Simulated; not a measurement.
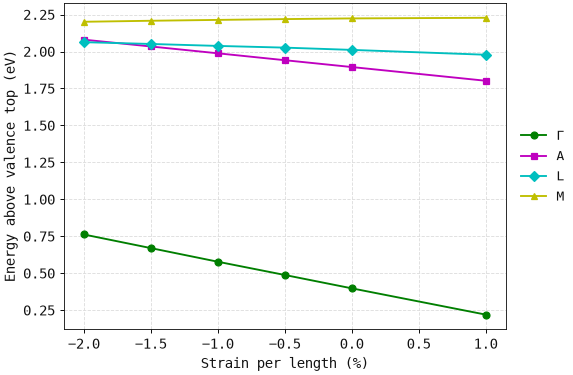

Lowest conduction level at each named k point, counted from the valence-band top at Γ. The names follow the standardised cell of this lattice; in reduced coordinates of the cell that was run, A is (0, 0, 0.5), L is (0.5, 0, 0.5) and M is (0.5, 0, 0).

System: wurtzite InAs, space group P6_3mc, 4 atoms in the cell, relaxed with r2SCAN; unstrained, a = 4.312 Å, c = 7.079 Å (hexagonal axes). All lengths are scaled by the strain listed, and the atoms are relaxed again with r2SCAN. Points keep the names and reduced coordinates of the unstrained primitive cell. Method: HSE06, built-in PAW set, no spin polarisation, no spin-orbit coupling, 6×6×4 k mesh, 420 eV cutoff.

Question: How does each level move from −2 % to +1 %?

Answer: Γ falls by 0.54 eV, A falls by 0.28 eV, L falls by 0.08 eV and M stays within 0.03 eV.

Question: Which of these conduction levels is lowest, and does that change?

Answer: The lowest is the one at Γ, over the whole range, so among these points the gap stays direct.

Question: How fast do the levels move with strain?

Answer: Straight lines through the points have slopes of −181 at Γ, −93 at A, −28 at L and +9 at M (meV for each 1 % of strain).

The values:
```csv
strain,Γ (eV),A (eV),L (eV),M (eV)
−2 %,0.76,2.08,2.06,2.20
−1.5 %,0.67,2.03,2.05,2.21
−1 %,0.58,1.99,2.04,2.21
−0.5 %,0.49,1.94,2.03,2.22
0 %,0.40,1.90,2.01,2.22
+1 %,0.22,1.80,1.98,2.23
```

Spin-orbit coupling is left out, which matters for In and As. The PAW data sets were made with another functional. The usual form of InAs is zincblende.

Timing: 6 timed runs behind this (HSE06 single point; inputs of 4 atoms) took 86 s to 10 min of wall time each (median 1.7 min), on 2 to 4 threads of AMD EPYC 7R13 (Zen 3) or Intel Xeon Platinum 8488C (Sapphire Rapids), where recorded, plus one NVIDIA H100 GPU for 3 of the runs. Launch command of the longest: `dft run input.yaml --threads 2 --pin off --max-ram 2211MiB --backend cpu --events-out ev --progress --plain --runs-dir out`. Some hosts were shared, so the times are rough. The program was a development build.
